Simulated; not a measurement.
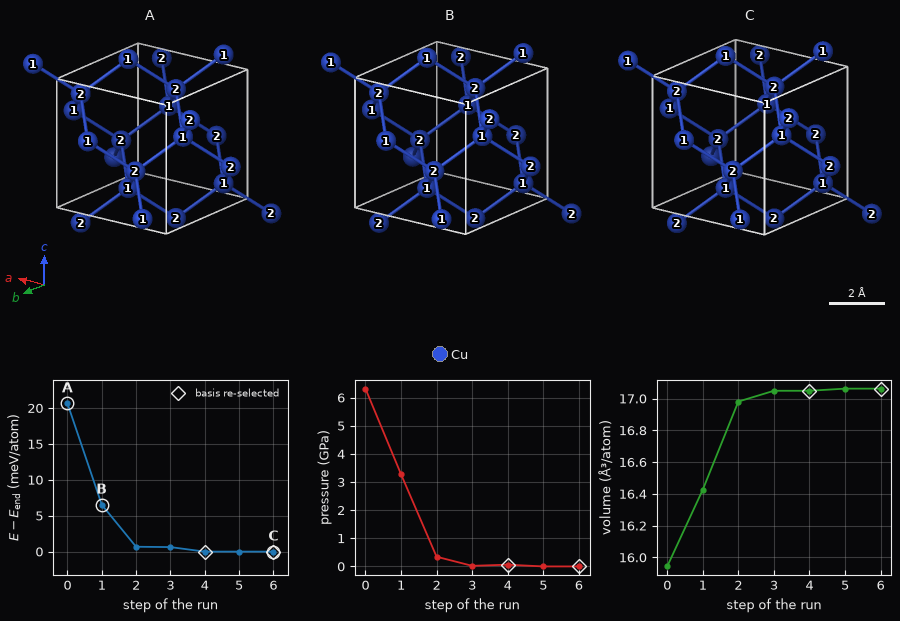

Frames of a relaxation of a crystal of Cu (a generated structure, set up in Fd-3m), marked on the history of the run. The picture is a ball-and-stick view of the conventional cell (4 times the calculation's cell), seen from a free direction. Lengths and directions refer to the drawn axes.

Phase: diamond.

The calculation used an electronic-structure code, DFT, LDA (PW92), plane waves (420 eV) with PAW, scalar-relativistic. Settings: plane-wave cutoff 420 eV; k-point mesh 11 × 11 × 11; occupations fermi dirac; smearing width 0.1 eV; no spin polarisation; cell and atoms relaxed; force threshold 0.01 eV/Å; at most 60 steps.

Q: What happens along the run?

A: The energy falls by 20.6 meV per atom in 4 accepted moves (6 points after the start). All forces vanish by symmetry, so only the cell relaxes. The pressure goes from 6.32 to 0.00 GPa. The SCF was repeated twice at an unchanged geometry on a basis and grid sized afresh for the cell, which shifted the energy by 0.6 meV per atom at most. No atom moves by more than 0.005 Å relative to the cell. The volume changes by +7.0 %, with a = b = c 5.034 → 5.149 Å (+2.3 %). Some distances before and after: Cu1–Cu2 2.180 → 2.230 Å. The space group stays Fd-3m (No. 227). The program noted that a PAW file was made for another functional than the run's. The run took about 13 core-seconds on a shared host. Energy changes below include the shifts from bases selected anew. From step 0 to 1: volume +3.0 %, energy −14.1 meV per atom. From step 1 to 6: volume +3.9 %, energy −6.5 meV per atom.
